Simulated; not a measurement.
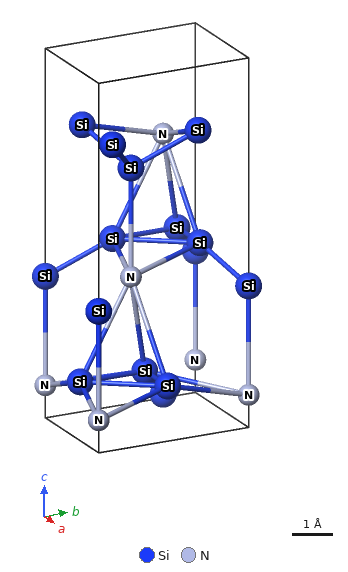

Starting structure of a crystal of Si₄N (a generated structure, set up in R3m) (coarse preliminary run). The picture is a ball-and-stick view of the conventional cell (3 times the calculation's cell), seen slightly off an axis. Lengths and directions refer to the drawn axes.

Method: DFT PBE, scalar-relativistic, plane waves, PAW.

The input:
```yaml
crystal:
  lattice:
    - [2.64623063, 1.52780197, 3.14017075]
    - [-2.64623063, 1.52780197, 3.14017075]
    - [0.0, -3.05560394, 3.14017075]
  atoms:
    - { symbol: Si, position: [0.66713063, 0.09703224, 0.66713063] }
    - { symbol: Si, position: [0.66713063, 0.66713063, 0.09703224] }
    - { symbol: Si, position: [0.09703224, 0.66713063, 0.66713063] }
    - { symbol: Si, position: [0.38294584, 0.38294584, 0.38294584] }
    - { symbol: "N", position: [0.08825552, 0.08825552, 0.08825552] }
basis:
  ecutwfc: 420
kpoints:
  mp_grid: { grid: [6, 6, 6] }
hamiltonian:
  xc: pbe
scf:
  occupations: { method: gaussian, width: 0.1 }
  lower_state_search: "off"
output:
  forces: true
  stress: true
  eigenvalues: true
relax:
  adjacent_minimum: "off"
  f_tol: 0.04
  max_steps: 70
  cell: { stress_tol: 0.4 }
```

Run as
```bash
dft run input.yaml --threads 1 --pin off --max-ram 2560MiB --backend cpu --events-out ev --progress --plain --runs-dir out
```

Where does the relaxation end?

The atom that moves furthest relative to the cell is N5 (0.52 Å along −c). By element the largest moves are N 0.52 Å, Si 0.32 Å. The volume changes by −8.7 %, with a = b 5.292 → 6.697 Å (+26.5 %), c 9.421 → 5.372 Å (−43.0 %). Some distances before and after: Si1–Si4 5.551 → 3.026 Å, Si1–N5 2.928 → 1.880 Å, Si4–N5 2.776 → 1.778 Å, Si1–Si2 3.512 → 2.655 Å. The space group stays R3m (No. 160). Over 20 accepted moves (23 points after the start) the energy falls by 1854 meV per atom. The largest force component goes from 10 to 0.0084 eV/Å. The pressure goes from 26.76 to 0.08 GPa. The line search rejected the trial step at point 4 of the run, counted from 0. At 2 points the geometry stayed and the basis and grid were re-selected for the new cell (energy shift of 42.6 meV per atom at most each time). The run took 2.5 min on 1 thread of Intel(R) Xeon(R) Processor @ 2.70GHz, on a shared host, peak memory 0.39 GiB.

History of the run:

```
step  E − E(0), meV/atom  largest force component, eV/Å  pressure, GPa  volume, Å³/atom                      note
   0                0.00                        10.2198          26.76           15.235                          
   1             -528.48                         4.9900           8.17           15.839                          
   2             -765.10                         3.8359           1.75           15.586                          
   3             -999.58                         2.4601          -0.49           15.286                          
   4             -884.23                        10.6398          11.82           14.953                  rejected
   5            -1057.45                         1.7217          -0.05           15.022                          
   6            -1098.20                         0.7726           1.28           14.799                          
   7            -1130.99                         1.2543           2.27           14.327                          
   8            -1208.87                         1.5316           2.15           13.814                          
   9            -1299.00                         2.1580           4.83           13.300                          
  10            -1395.03                         2.3006           8.73           12.896                          
  11            -1499.83                         1.4430           7.81           13.242                          
  12            -1597.88                         2.0533           4.07           13.717                          
  13            -1715.77                         3.5157           7.46           13.261                          
  14            -1773.02                         0.8463           2.40           13.463                          
  15            -1777.29                         0.3810          -6.62           14.347                          
  16            -1801.76                         0.2607          -0.94           13.719                          
  17            -1805.51                         0.3031           0.04           13.630                          
  18            -1806.13                         0.0753          -0.10           13.625                          
  19            -1806.18                         0.0037           0.01           13.610                          
  20            -1848.78                         0.0297           2.35           13.610  same geometry, new basis
  21            -1853.99                         0.0485          -0.01           13.908                          
  22            -1854.06                         0.0079           0.03           13.908                          
  23            -1854.45                         0.0084           0.08           13.908  same geometry, new basis
```

The structure at the end:

```
CELL_PARAMETERS angstrom
3.34840 1.93320 1.79050
-3.34840 1.93320 1.79050
0.00000 -3.86640 1.79050
ATOMIC_POSITIONS crystal
Si 0.71211 0.16412 0.71211
Si 0.71211 0.71211 0.16412
Si 0.16412 0.71211 0.71211
Si 0.32257 0.32257 0.32257
N 0.99159 0.99159 0.99159
```

After the run, drawn alike:

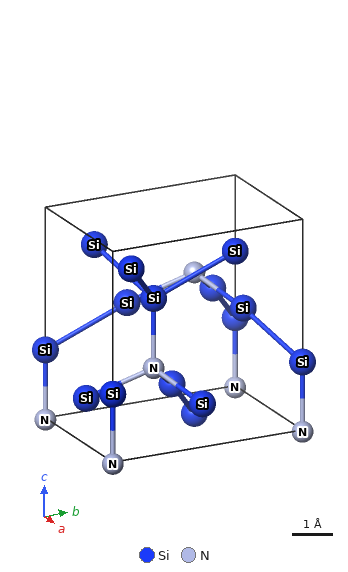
